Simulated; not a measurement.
# GaSb: a failed or faulty run and its cure

System: GaSb (Fm-3m, 2 atoms in the cell).
Method of run 1: DFT, PBEsol, all-electron datasets made for the crystal.

Text and figures count atoms from 1; the logs count them from 0 in places.

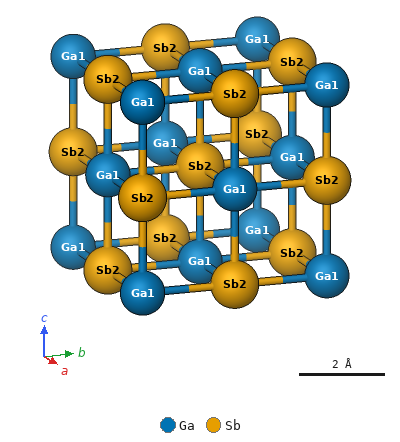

Fig. 1: The structure as given in the input (ball-and-stick view of the cell 4 times as large as that of the calculation, set on its symmetry axes, seen slightly off an axis; atoms are numbered from 1 in the order of the input). Near neighbours in the crystal (not all of them lie inside the picture): Ga has 6 Sb at 2.33 Å; Sb has 6 Ga at 2.33 Å.

Input, run 1:
```yaml
crystal:
  lattice:
    - [0.0, 2.3337332486, 2.3337332486]
    - [2.3337332486, 0.0, 2.3337332486]
    - [2.3337332486, 2.3337332486, 0.0]
  atoms:
    - { symbol: Ga, position: [0.0, 0.0, 0.0] }
    - { symbol: Sb, position: [0.5, 0.5, 0.5] }
  symmetry: { detect: false }
kpoints:
  mp_grid: { grid: [13, 13, 13] }
scf:
  occupations: { method: fermi_dirac, width: 0.08 }
hamiltonian:
  xc: pbesol
  pseudopotentials: { kind: all_electron, datasets: crystal }
output:
  forces: true
  stress: true
  eigenvalues: true
```

Launched with:
```bash
dft run input.yaml --threads 1 --pin off --max-ram 2048MiB --backend cpu --events-out ev --progress --plain --runs-dir out
```

Hardware: 1 thread of Intel Xeon (Sapphire Rapids), 64 GiB of memory available, shared host.

End of the output (run 1):
```
[...]
hamiltonian.pseudopotentials.datasets: crystal makes datasets for this crystal and solves the spheres of its atoms anew in each pass: cutoff 380.0 eV, the density's 1520.0 eV; recipe 0d135738303a.33, for an error of 0.50 meV an atom under PBE, 1.0 meV for the cell; an energy difference from a run of another recipe may be off by several times the error for the cell, under r2SCAN by more, where some 0.1 meV an atom stays at smaller errors; Ga in spheres of 1.138 Å, 21 of its electrons in bands; Sb in spheres of 1.191 Å, 23 of its electrons in bands
Engine: dft, x86_64-unknown-linux-gnu
Pseudopotentials: kind: all_electron
Pseudopotential: Ga, paw, valence charge 21, recommended cutoff 380 eV (normal), crystal/all_electron/pbesol/scalar/gaussian/Ga, Koelling and Harmon's equation, gaussian nucleus
Pseudopotential: Sb, paw, valence charge 23, recommended cutoff 380 eV (normal), crystal/all_electron/pbesol/scalar/gaussian/Sb, Koelling and Harmon's equation, gaussian nucleus
Functional definition: PBEsol
  exchange = pbesol_x
  correlation = pbesol_c
Error: memory limit exceeded: the `scf loop` phase needs 3.57 GiB against the run's memory maximum of 2.00 GiB; largest carriers: site augmentations 2.62 GiB, ion tables 0.40 GiB, unmodelled-tail allowance 0.28 GiB, wavefunctions 0.19 GiB, plane-wave basis 0.03 GiB; this run sums exchange and correlation above basis.xc_grid: 1 (its plan line states the level, which a resume's fixed deck keeps): xc box scratch, where this phase holds it, is freed by typing basis.xc_grid: 1 where that is served, the dense box, on which forces and the stress change with where the atoms sit on the grid; above 1 it holds sets of fields, each of the dense FFT grid's size, one where xc_sum_sets_ram_shed is told, and more where that grid is small for the threads, which a lower --threads can ease, or where more sets divide its points along the first axis more evenly among the threads; basis.xc_grid: 2 can take less where it holds more than four sets; beside a kernel that the sum folds it holds no such fields, which stand under nonlocal-correlation fold; on files that bring a core charge a lower level frees more under converged xc re-evaluation or converged xc re-evaluation excess, where this phase holds it, and far more under ion tables or, behind the SCF, source scf tables, which hold that charge on the exchange–correlation grid, the cube of the level in points for each point of the dense grid (where the key is left out runs that use forces, runs that use the stress, dielectric runs by a finite field, finite-displacement phonons, runs of phonons.displacement_patterns under a GGA or a meta-GGA, phonons by method: dfpt, dielectric runs by the response, runs on support functions, runs on PAW files under a meta-GGA or a hybrid on one, runs at kind: all_electron or under a hybrid on a GGA, runs under a text's formulas of a gradient, and runs on PAW files that evaluate rPW86 or Becke's exchange or LYP's correlation can take a finer level, which can go by the root key accuracy; a number is taken as typed; a frozen pass over a finer state takes that state's level too); a lower level also moves a phonon response's frequencies, a U that a linear-response series measures and a field's Born charges, by the response (dielectric, § Limitations, in the input reference) or by a finite field; with basis.ecutrho_ratio left out a phonons.method: dfpt run under a GGA can take a denser grid at level 1, and more memory; under checkpoint.post_process_only, output.atomic_orbital_hamiltonian's pass stands at its saved state's level: that level is lowered only in the run that saves the state, and a lower --threads takes less chiefly on a dense grid that is small for the threads; wavefunction blocks cannot be spilled: a run that solves its atoms' spheres anew in each pass reads every wavefunction block at once
with nothing else changed it takes a maximum of at least 3.58 GiB, with nothing to spare, and 3.94 GiB leaves up to a tenth: --max-ram 3.94GiB where that set the maximum, else more of the term that did, and with no share typed, where 3.94 GiB is over 0.88 of the host's memory or its container's limit, a share of 0.88 or more that holds the maximum too (--max-ram-frac F), where one does; The budget is ten elevenths of this run's memory maximum, which was set by `override`, `--max-ram`. Only more of that lifts it, as far as the next of its terms, where there is one: `probe`, the memory found free on the host or within its container's limit (plus what this process already holds); `hard-limit-fraction`, `--max-ram-frac`'s share of the host's memory or its container's limit, at most the whole. Or run on fewer --threads (every phase holds memory for each worker), or reduce the deck (k-points, bands, cutoff, basis.xc_grid; a resume cannot: its deck is fixed); --dry-run prints the memory plan (there is none under scf.eigensolver.kind: dense, nor of a phonons: deck that is refused for the q-mesh of its integrals; under relax.cell it leaves out what runs after the relaxation; the manual's page Python interface lists what else it leaves out, under The engine at run.memory_plan())
```

> What went wrong, and how is the input to be mended?

Settings noted for this run: crystal.symmetry = {"detect": false}. The program refused the input: “memory limit exceeded: the `scf loop` phase needs 3.57 GiB against the run's memory maximum of 2.00 GiB; largest carriers: site augmentations 2.62 GiB, ion tables 0.40 GiB, unmodelled-tail allowance 0.28 GiB, wavefunctions 0.19 GiB, plane-wave basis 0.03 GiB …”

A run of the same system that converges differs from this input as follows (lines with − go, lines with + come):
```diff
-  symmetry: { detect: false }
```

Output, shortened to warnings, some set-up lines, iterations and results (run 2):
```
Basis set: ecut = 380 eV, 411 PW (Γ), exchange–correlation on 48×48×48 points (8 copies of the dense FFT grid, shifted against one another)
Symmetry: 48 space group operations
k-points: 84 of 2197
Initial density: superposition of atomic densities (neutral atoms: chi_scale 0, normalization atom)
[...]
SCF iter   1: F=—  HF=-229146.104941 eV  |F-HF|=—  |Δ(HF+E_count)|=         —  Δρ=5.42e-2  dr2=4.28e-1  ethr=9.40e-4  ⟨swp⟩=3.7  Hψ=11499  notcnv=0
SCF iter   2: F=—  HF=-229146.027001 eV  |F-HF|=—  |Δ(HF+E_count)|=   7.79e-2  Δρ=3.33e-2  dr2=1.65e-1  ethr=9.40e-4  ⟨swp⟩=2.0  Hψ=4536  notcnv=0  defer=1
SCF iter   3: F=—  HF=-229145.979389 eV  |F-HF|=—  |Δ(HF+E_count)|=   4.76e-2  Δρ=1.06e-2  dr2=1.83e-2  ethr=3.76e-4  ⟨swp⟩=2.1  Hψ=4548  notcnv=0  defer=2
SCF iter   4: F=—  HF=-229145.961329 eV  |F-HF|=—  |Δ(HF+E_count)|=   1.81e-2  Δρ=4.24e-3  dr2=2.49e-3  ethr=4.17e-5  ⟨swp⟩=3.0  Hψ=6243  notcnv=0
SCF iter   5: F=—  HF=-229145.966263 eV  |F-HF|=—  |Δ(HF+E_count)|=   4.93e-3  Δρ=1.83e-3  dr2=4.33e-4  ethr=5.66e-6  ⟨swp⟩=3.0  Hψ=4443  notcnv=0
SCF iter   6: F=—  HF=-229145.966645 eV  |F-HF|=—  |Δ(HF+E_count)|=   3.82e-4  Δρ=7.71e-4  dr2=8.65e-5  ethr=9.85e-7  ⟨swp⟩=3.0  Hψ=5611  notcnv=0
SCF iter   7: F=—  HF=-229145.966644 eV  |F-HF|=—  |Δ(HF+E_count)|=   4.20e-7  Δρ=2.54e-4  dr2=1.38e-5  ethr=1.97e-7  ⟨swp⟩=3.0  Hψ=4472  notcnv=0
SCF iter   8: F=—  HF=-229145.966601 eV  |F-HF|=—  |Δ(HF+E_count)|=   4.36e-5  Δρ=8.55e-5  dr2=1.81e-6  ethr=3.14e-8  ⟨swp⟩=3.0  Hψ=4841  notcnv=0
SCF iter   9: F=—  HF=-229145.966601 eV  |F-HF|=—  |Δ(HF+E_count)|=   3.95e-7  Δρ=2.83e-5  dr2=1.49e-7  ethr=3.39e-10  ⟨swp⟩=2.0  Hψ=9043  notcnv=0
SCF iter  10: F=-229145.966601 eV  HF=-229145.966601 eV  |F-HF|=6.96e-9  |Δ(HF+E_count)|=   1.89e-7  Δρ=6.82e-6  dr2=1.02e-8  ethr=3.38e-10  ⟨swp⟩=3.0  Hψ=5379  notcnv=0
SCF 1 converged in 10 iterations: F = -229145.966593 eV  dr2 = 1.02e-8
  Residual-converged pass: ⟨swp⟩=3.2  Hψ=3656  notcnv=0  max |occ|·‖R‖ = 5.3e-6 eV (tolerance 5.3e-6 eV)  dr2=1.02e-8  dr2_onsite=4.95e-8  max |Δocc| = 1.8e-10
SCF converged after 10 iterations
Free energy (F): -229145.966593 eV
Harris-Foulkes:  -229145.966593 eV  (|F-HF|=6.96e-9)
Internal energy: -229145.950998 eV  (E = F + TS)
E sigma→0 (E₀):  -229145.958795 eV
Entropy (-TS):   -0.015596 eV (-7.798 meV/atom)
Past the cutoff: the bands carry plane waves up to 1.75 times it, of which those up to 1.5 times it add -0.000465 eV an atom, each by itself; the spheres take 0.000505 eV an atom off the energy for waves past 1.75 times it
By the cutoff:   a pressure is off by up to 0.012 GPa (1.2 times the spheres' own share and the shells' term, over an atom's volume, and 0.004 GPa: a bound that held against runs at twice the plane waves)
Past the cutoffs: a stress includes 0.0004 GPa for waves and charges beyond them, in addition to the slope of what the spheres take
In the spheres:  the bands' charges fall short by 5.0e-7 e at most (sound up to 1e-3)
Fermi energy:    27.460508 eV
--- Per-component energies (eV) ---
  E_band       = -1075.581621
  E_kinetic    = 370.837861
  E_local      = -6415.438823  (includes V_loc(G=0)·N_el)
  E_nonlocal   = -2139.933228
  E_hartree    = 3226.254897
  E_xc         = -137.174438
  E_vxc        = -179.342232  (∫ρ·V_xc dr)
  E_paw        = -233802.901955  (= ΣΔE_a)
  E_vpaw       = -17400.664444  (= ΣTr[D̂ρ^β])
  E_ewald      = -8484.048461
  E_smearing   = -0.015596  (= −TS)
  E_closure    = 18236.453150  (closes the sum)
  Σ components = -229145.966593   (vs F -229145.966593, Δ=0.00e0)
  The terms above E_closure are by the made datasets' own strengths, without shells solved beside the bands.
--- Forces (eV/Å), atoms counted from 1 ---
  atom   1  Ga    -0.00000000     0.00000000    -0.00000000
  atom   2  Sb    -0.00000000     0.00000000    -0.00000000
  max |Σ_I F_I| component: 1.26e-28 eV/Å
--- Stress (GPa, compression-positive) ---
      157.313386      -0.000000      -0.000000
        0.000000     157.313386      -0.000000
        0.000000      -0.000000     157.313386
  P = ⅓ Tr σ = 157.3134 GPa (1573.134 kbar)
```

The two runs side by side:

```tsv
quantity	run 1	run 2
outcome	refused	converged
free energy per atom (eV)	–	−114572.9833
pressure (GPa)	–	157.31
volume per atom (Å³)	–	12.71
largest force (eV/Å)	–	0.000
SCF iterations	–	10
irreducible k-points	–	84
plane waves at Γ	–	411
```

Notes on run 2: The cell is under a pressure of 157 GPa at this level, so it is not at its volume of zero pressure.
